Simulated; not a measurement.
Te$_{2}$Pt

```xyz
12
Lattice="4.0260 0.0000 0.0000 -2.0130 3.4866 0.0000 0.0000 0.0000 60.6060" Properties=species:S:1:pos:R:3 pbc="T T T"
Te    2.0130    1.1622    9.0964
Pt    0.0000    0.0000   10.4970
Te    0.0000    2.3244   11.8503
Te    2.0130    1.1622   14.2576
Pt    0.0000    0.0000   15.6285
Te    0.0000    2.3244   17.0024
Te    2.0130    1.1622   19.4006
Pt    0.0000    0.0000   20.7745
Te    0.0000    2.3244   22.1454
Te    2.0130    1.1622   24.5527
Pt    0.0000    0.0000   25.9060
Te    0.0000    2.3244   27.3066
```

Theory: DFT PBE+D3(BJ), scalar-relativistic, plane waves, PAW.

The density is the valence pseudo-density of a PAW calculation; it isn't the true density close to the nuclei.

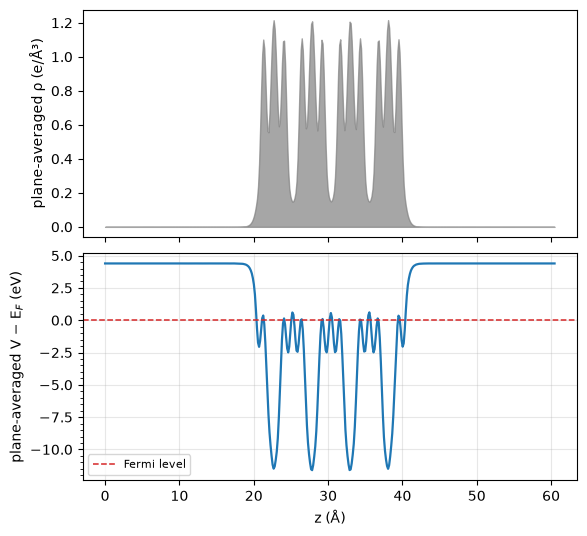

Figure 1. Plane average of the electrostatic potential (local pseudopotential plus Hartree) felt by an electron and of the valence pseudo-density across the slab.

Question: What is the work function?

Answer: The potential is flat in the vacuum, 4.39 eV above the Fermi level; this is the work function, the same on both faces.

Question: What are the slab's thickness and the vacuum gap?

Answer: The outermost nuclei are 18.2 Å apart, in 12 atomic planes; the rest of the cell's height, 42.4 Å, is vacuum.

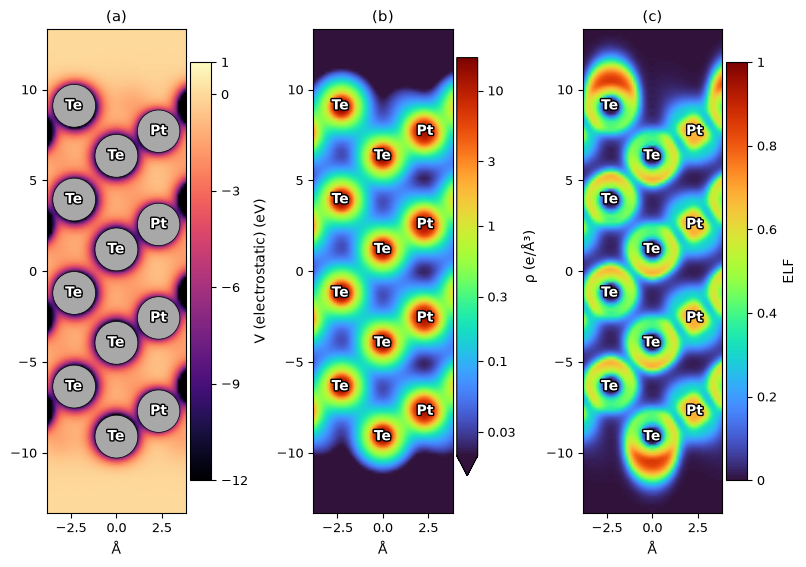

Figure 2. (a) electrostatic potential (local pseudopotential plus Hartree) felt by an electron; (b) valence electron density; (c) ELF on the (110) plane of the calculation cell, a cut from vacuum to vacuum. Grey discs cover the atomic cores in the potential map.

Question: Read the bonding off the picture.

Answer: The plane passes through Te and Pt nuclei. Te–Pt (2.69 Å): ρ is about 0.49 e/Å³ halfway; the ELF is about 0.55 at the midpoint. The density dies away to nearly zero in the vacuum. The features right at Pt lie inside the PAW spheres, where the map follows smoothed inner orbitals and isn't to be read closely. Outside the cores the potential energy rises away from the atoms and is highest in the vacuum; its zero is arbitrary.

Question: Metal or insulator at this level of theory?

Answer: It is metallic or semimetallic at this level of theory: no gap opens.

Run time: the PBE+D3(BJ) relaxation behind this (12 atoms in its input) took 1.9 min of wall time on 8 threads of Arm Neoverse V2, with a peak memory of 4.6 GiB. Launch command: `dft run input.yaml --threads 8 --pin off --max-ram 24576MiB --backend cpu --events-out ev --progress --plain --runs-dir out`. The host was shared, and the program was a development build.
